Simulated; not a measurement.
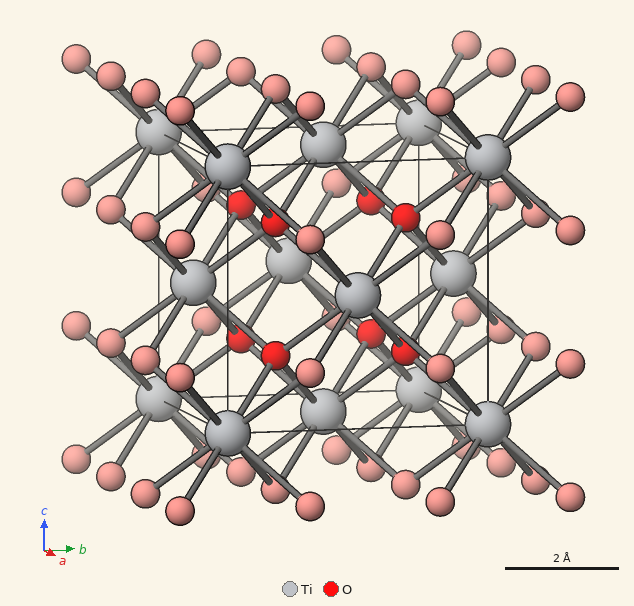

Ball-and-stick drawing of the structure, looking slightly off an axis. The conventional unit cell is drawn as a box. Atoms of adjacent cells appear where they bond to atoms in the box, in fainter colours.

TiO₂, fluorite (CaF₂ type), space group Fm-3m (No. 225), a = 4.794 Å, b = 4.794 Å, c = 4.794 Å, α = 90.00°, β = 90.00°, γ = 90.00°. It goes back to a structure type filled with these elements by a generator (whether the compound takes this form wasn't checked). Earlier steps of the study may have refined or changed the cell and positions. It went into a calculation with the program.

This one geometry was computed with an electronic-structure code (DFT, plane waves, PAW) at four levels of theory: PBE, HSE06, r2SCAN and PBE0. It was relaxed beforehand with r2SCAN.

Q: Which level gives the highest pressure at this volume, and what does that say about its equilibrium volume?

A: Highest: PBE (5.9 GPa), which points to the largest equilibrium volume. Lowest, with the smallest volume: HSE06 (-3.9 GPa) and PBE0 (-4.0 GPa). Levels within 0.5 GPa of each other can't be told apart.

Q: How does the band gap change with the level of theory?

A: PBE: a gap of 1.14 eV, indirect; r2SCAN: a gap of 1.51 eV, indirect; HSE06: a gap of 2.63 eV, indirect; PBE0: a gap of 3.35 eV, indirect.

Q: Collect the results in a table.

A:
| level | cutoff (eV) | k-mesh of the run's cell | gap (eV) | pressure (GPa) |
| --- | --- | --- | --- | --- |
| PBE | 420 | 10×10×10 | 1.14 | 5.9 |
| HSE06 | 420 | 6×6×6 | 2.63 | -3.9 |
| r2SCAN | 500 | 10×10×10 | 1.51 | 0.0 |
| PBE0 | 420 | 6×6×6 | 3.35 | -4.0 |

Gaps are taken on the k-mesh, the band path or extra points of each run.

Wall times with 3 atoms in the input: PBE band structure, 1.3 s on 2 threads; r2SCAN single point, 2.4 s on 2 threads; PBE0 single point, 17 s on one NVIDIA H100 GPU, with 2 threads; HSE06 single point, 24 s on one NVIDIA H100 GPU, with 2 threads. They ran on 2 threads of AMD EPYC 7R13 (Zen 3), plus one NVIDIA H100 GPU for 2 of the runs. The times give a sense of scale, and aren't a controlled comparison. The hosts were shared with other jobs. The program was a development build.
